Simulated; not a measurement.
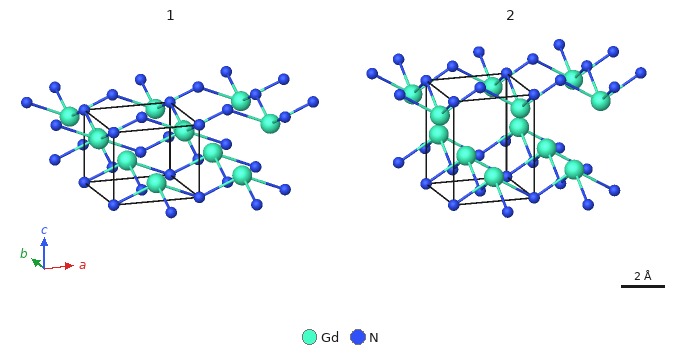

Two geometries of a crystal of GdN (built on the PbO type), drawn at one scale. One is the start of a relaxation, the other its converged end. The picture is a ball-and-stick view of the cell of the calculation, repeated 2 × 2 × 1 with one cell outlined, seen slightly off an axis.

Level of theory: DFT PBE, scalar-relativistic, plane waves, PAW. (plane-wave cutoff 420 eV; k-point mesh 8 × 8 × 8; occupations gaussian; smearing width 0.05 eV; collinear spin; cell and atoms relaxed; force threshold 0.01 eV/Å; at most 60 steps)

Which of the two is the end point?

Structure 1 is the relaxed one. The largest moves relative to the cell, 0.042 Å, are those of Gd atoms. N stays in place. Cell: a = b 4.033 → 4.298 Å (+6.6 %), c 5.082 → 3.565 Å (−29.8 %). Volume −20.3 %. Some distances before and after: Gd–Gd 5.082 → 3.565 Å, Gd–Gd 3.910 → 3.528 Å, Gd–Gd 3.731 → 3.518 Å, Gd–N 2.348 → 2.324 Å. Among the angles between lasting bonds that change: N–Gd–N 118.3° → 135.2°, Gd–N–Gd 118.3° → 135.2°, Gd–N–Gd 105.2° → 98.4°. The space group stays P4/nmm (No. 129). The energy falls by 441 meV per atom in 11 accepted moves (13 points after the start). Largest force component: 3.4 eV/Å at the start, under 0.0001 eV/Å at the end. Pressure: −6.27 GPa at the start and 0.01 GPa at the end. The SCF was repeated twice at an unchanged geometry on a basis and grid sized afresh for the cell, which shifted the energy by 2.6 meV per atom at most. The run may lie on a higher electronic state than the lowest, so the end point isn't shown to be the ground-state structure.

Limits of the set-up: without a dispersion correction the spacing of layers or molecules that only dispersion holds together is unreliable.

The PBE cell relaxation behind this (4 atoms in its input) took 4.8 min on 2 threads of Arm Neoverse V2, with a peak memory of 0.6 GiB. Command: `dft run input.yaml --threads 2 --pin off --max-ram 2662MiB --backend cpu --events-out ev --progress --plain --runs-dir out`. The host was shared with other jobs. The program was a development build.
